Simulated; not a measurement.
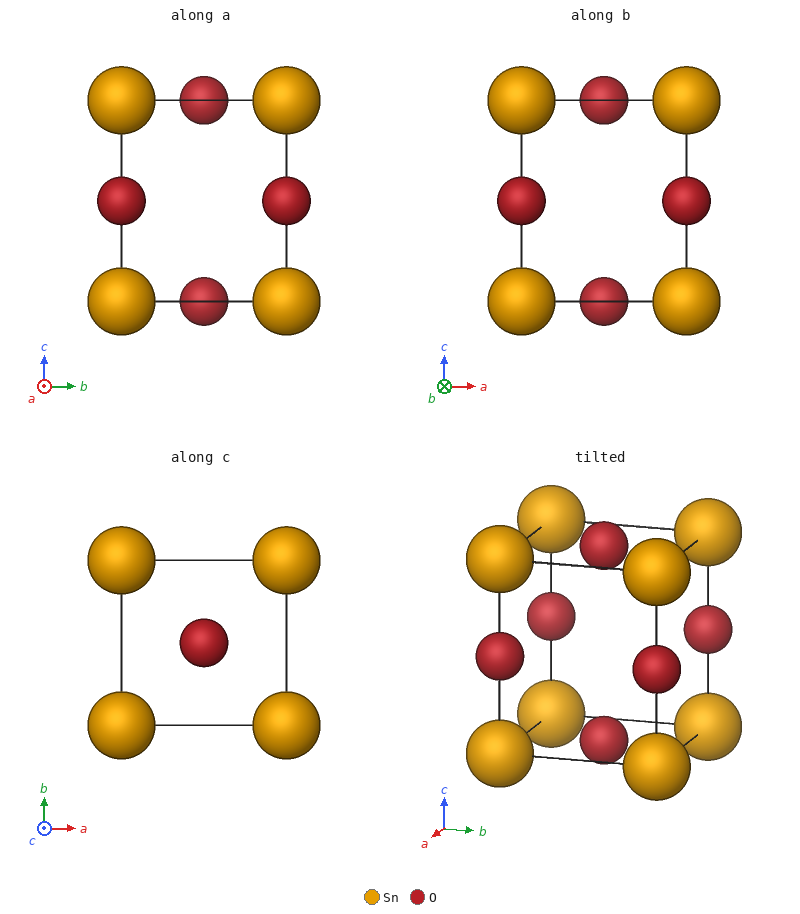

We look at a spheres-only model of the crystal along the a axis, along the b axis, along the c axis and slightly off an axis. One conventional unit cell is framed, with atoms on its boundary repeated.

Lattice parameters: a = 3.150 Å, b = 3.150 Å, c = 3.839 Å, α = 90.00°, β = 90.00°, γ = 90.00°.

Question: Turn the picture into a table of Wyckoff sites.

Answer: Space group P4/mmm (No. 123).
```json
{"atom": "Sn", "site": "1a", "x": "0.0000", "y": "0.0000", "z": "0.0000"}
{"atom": "O", "site": "1b", "x": "0.0000", "y": "0.0000", "z": "0.5000"}
{"atom": "O", "site": "1c", "x": "0.5000", "y": "0.5000", "z": "0.0000"}
```

The cell started as a structure type filled with these elements by a generator (whether the compound takes this form wasn't checked). Relaxation method: unnamed code, DFT PBE+D3(BJ), scalar-relativistic, plane waves, PAW.

Timing: the PBE+D3(BJ) cell relaxation behind this (3 atoms in its input) took 35 s on one thread of Arm Neoverse V1, with a peak memory of 0.43 GiB. The host was shared, so the time is rough. The program was a development build.
